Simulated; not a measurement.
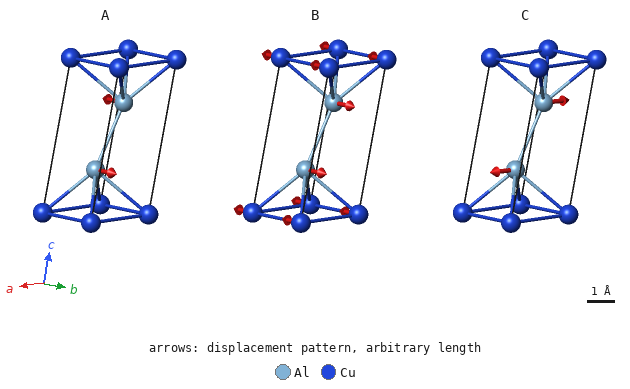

Modes of solid Al2Cu (a generated structure), space group P2/m (No. 10), at the zone centre. The red arrows give the relative displacements of the atoms. A ball-and-stick model of the conventional cell, seen from a free direction. Lengths and directions refer to the drawn axes.

The calculation used an electronic-structure code, DFT PBE, scalar-relativistic, plane waves, PAW.

The frequencies depend somewhat on the k-mesh and the smearing.

> Which are infrared-active and which Raman-active?

A is B_g, Raman-active by symmetry (132 cm⁻¹). B is A_u, infrared-active by symmetry (189 cm⁻¹). C is A_g, Raman-active by symmetry (184 cm⁻¹). The crystal has a centre of inversion, so no mode is both. In a metal the free carriers screen the infrared response.

The PBE phonon run behind this took 4.3 min on one thread of Arm Neoverse V2, with a peak memory of 1.5 GiB. The host was shared, so the time is rough. The program was a development build.
